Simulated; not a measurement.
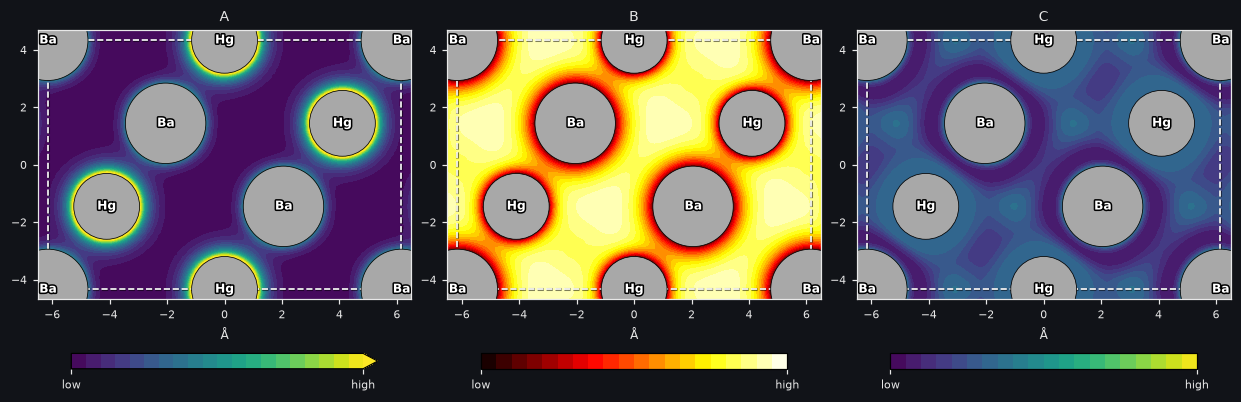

BaHg: 3 fields on the (110) plane of the conventional cell, with unlabelled colour scales. Grey discs cover the atomic cores.

Space group R-3m; started from the CuPt (L1_1)_166 prototype, which need not be the ambient phase.

These are results of DFT PBE, scalar-relativistic, plane waves, PAW, not measurements.

Question: Which field does each panel show? The fields are: electron localisation function, electrostatic potential energy of an electron and valence pseudo-density.

Answer: Panel A: valence pseudo-density. Panel B: electrostatic potential energy of an electron (low next to the atoms, rising into the space between them). Panel C: electron localisation function. From the grid: Ba–Hg (3.55 Å): ρ at the midpoint is about 0.09 e/Å³; the ELF is about 0.10 at the midpoint (no localised pair shows between them).

Cost: the PBE cell relaxation behind this (2 atoms in its input) needed 41 s of wall time on one thread of Intel Xeon Platinum 8488C (Sapphire Rapids), with a peak memory of 0.62 GiB. The host was shared, so the time is rough. The program was a development build.
